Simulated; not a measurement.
System: NaSbTe₂, space group R-3m (No. 166), 4 atoms in the primitive cell, relaxed with r2SCAN; a = 4.406 Å, c = 22.695 Å (hexagonal axes). Starting point: PBE, built-in PAW set, no spin polarisation, no spin-orbit coupling, 4×4×4 k mesh, 420 eV cutoff, fixed occupations. Many-body step: G0W0 with empty bands 206, screening cutoff 80 eV and frequency treatment contour deformation.

In PBE the smallest gap over these k points is 0.80 eV, with direct gaps of 1.05 eV at Z, 1.76 eV at Γ and 2.39 eV at (0.00, 0.25, −0.25).

> What does G0W0 give?

Over the k points that were corrected, the smallest gap goes from 0.80 eV in PBE ((0.00, 0.25, −0.25) to Z) to 1.19 eV in G0W0 ((0.00, 0.25, −0.25) to Z), a change of +0.39 eV (+49 %). Counted from the valence top, the lowest empty level moves by +0.39 eV at Z, +0.37 eV at Γ and +0.39 eV at (0.00, 0.25, −0.25); over the 12 points that were corrected the shifts run from +0.32 to +0.39 eV: a spread of 0.07 eV on a mean of 0.37 eV, so one scissor shift describes this level only roughly. The top filled level also moves against the valence top, by −0.09 eV at L. The quasiparticle weight (renormalisation factor) lies between 0.72 and 0.76 for the top filled and first empty levels.

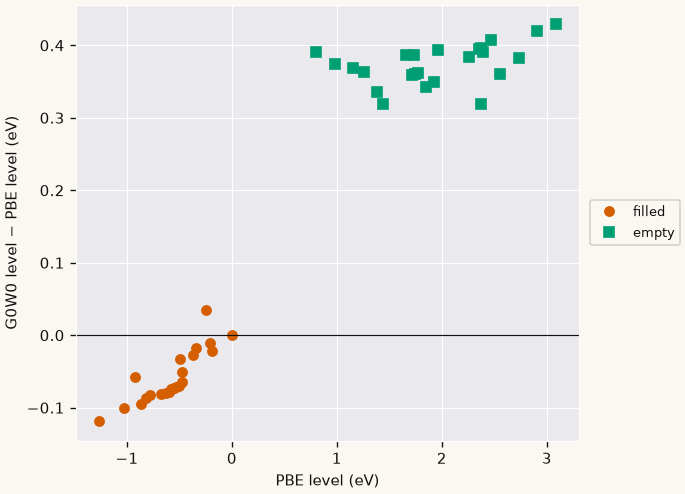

Change of each level from PBE to G0W0 against its PBE energy, both sets counted from their own valence top.

| k point | PBE direct gap (eV) | G0W0 direct gap (eV) |
| --- | --- | --- |
| Z | 1.05 | 1.40 |
| Γ | 1.76 | 2.21 |
| (0.00, 0.25, −0.25) | 2.39 | 2.78 |

The GW screening of so narrow a gap isn't settled on this k mesh. Spin-orbit coupling is left out, which matters for Te and Sb. The k mesh is thin for GW. The cell was built by a generator and needn't be a form met in nature. Bands, cutoffs and mesh are finite, so these values aren't at the basis limit.

The run behind this (4 atoms in its input) needed 4.3 min of wall time on 2 threads of Arm Neoverse V2, with a peak memory of 0.72 GiB. The command was `dft run input.yaml --threads 2 --pin off --max-ram 3686MiB --backend cpu --events-out ev --progress --plain --runs-dir out`. The host was shared, so the time is rough. The program was a development build.
